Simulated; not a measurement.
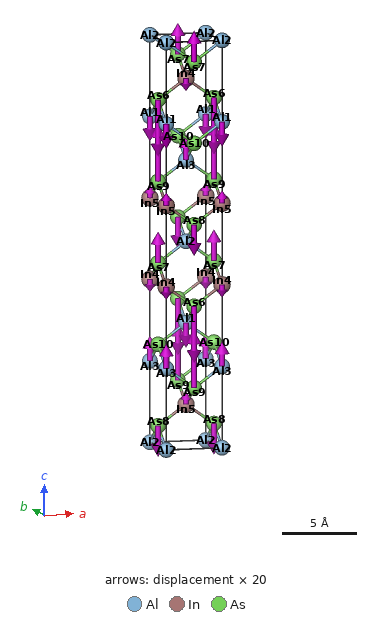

A relaxation of solid Al₃In₂As₅ (a generated structure, set up in I-4m2) (coarse preliminary run). The starting structure is drawn; purple arrows show the displacements (the part carried along by the change of the cell is left out), 20 times their true length.

The picture is a ball-and-stick view of the conventional cell (2 times the calculation's cell), seen slightly off an axis. Lengths and directions refer to the drawn axes.

Method: DFT PBE, scalar-relativistic, plane waves, PAW. (plane-wave cutoff 420 eV; k-point mesh 6 × 6 × 6; occupations gaussian; smearing width 0.1 eV; no spin polarisation; cell and atoms relaxed; force threshold 0.04 eV/Å; at most 70 steps)

### Which element moves most?

Arsenic: up to 0.19 Å, against 0.09 Å for aluminium.

### Describe the change and its energy.

After 3 accepted moves (4 points after the start) the energy has fallen by 2.257 eV per cell of the calculation. The largest force component goes from 2.3 to 0.011 eV/Å. Pressure: 15.98 GPa at the start and 0.09 GPa at the end. At 1 point the geometry stayed and the basis and grid were re-selected for the new cell (energy shift of 14.3 meV per cell of the calculation at most each time). The largest moves relative to the cell, 0.19 Å, are those of As6 and As9. As9 goes along +c. Largest moves by element: As 0.19 Å, Al 0.09 Å, In 0.04 Å. The volume changes by +18.2 %, with a = b 3.946 → 4.171 Å (+5.7 %), c 27.902 → 29.527 Å (+5.8 %). Near-neighbour distances that change, for instance: In4–As7 2.416 → 2.645 Å, In4–As6 2.416 → 2.645 Å, Al1–As10 2.416 → 2.506 Å, Al1–As6 2.416 → 2.494 Å. Among the angles between lasting bonds that change: In4–As7–In4 109.5° → 104.1°, As6–In4–As6 109.5° → 104.1°, As9–Al3–As9 109.5° → 113.5°. The space group stays I-4m2 (No. 119). Cost: 110 s on 4 threads of Intel(R) Xeon(R) Processor @ 2.50GHz (Skylake/Cascade Lake), on a shared host, peak memory 0.92 GiB.
